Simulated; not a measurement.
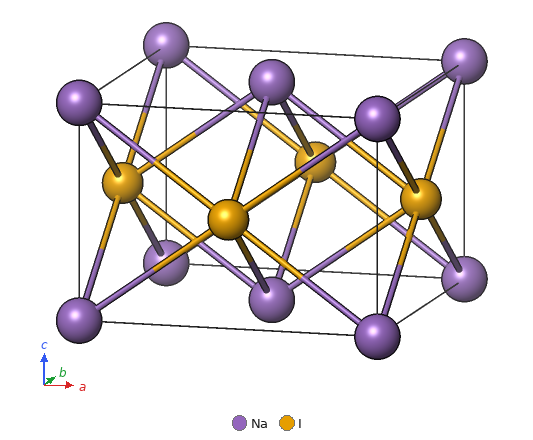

Crystal structure, ball-and-stick style, seen slightly off an axis. One conventional unit cell is framed, with atoms on its boundary repeated.

NaI, space group Cmmm (No. 65), a = 5.654 Å, b = 5.775 Å, c = 4.041 Å, α = 90.00°, β = 90.00°, γ = 90.00°. The model was built from a structure type filled with these elements by a generator (whether the compound takes this form wasn't checked). The cell was then strained or its atoms displaced on purpose. The program was used for an electronic-structure calculation on it.

This one geometry was computed with an electronic-structure code (DFT, plane waves, PAW) at three levels of theory: HSE06, PBE and r2SCAN. It was relaxed with r2SCAN and then strained.

How does the band gap change with the level of theory?

PBE: a gap of 2.30 eV, indirect; r2SCAN: a gap of 3.06 eV, indirect; HSE06: a gap of 3.25 eV, indirect.

Collect the results in a table.

| level | cutoff (eV) | k-mesh of the run's cell | gap (eV) | pressure (GPa) |
| --- | --- | --- | --- | --- |
| HSE06 | 420 | 4×4×4 | 3.25 | 0.2 |
| PBE | 420 | 6×6×6 | 2.30 | 0.3 |
| r2SCAN | 500 | 6×6×6 | 3.06 | 0.0 |

Gaps are taken on the k-mesh, the band path or extra points of each run.

Wall times with 2 atoms in the input: PBE single point, 1.5 s; r2SCAN single point, 2.8 s; HSE06 single point, 16 s. They ran on 4 threads (processor not recorded). Each time covers all that its run computed. The program was a development build.
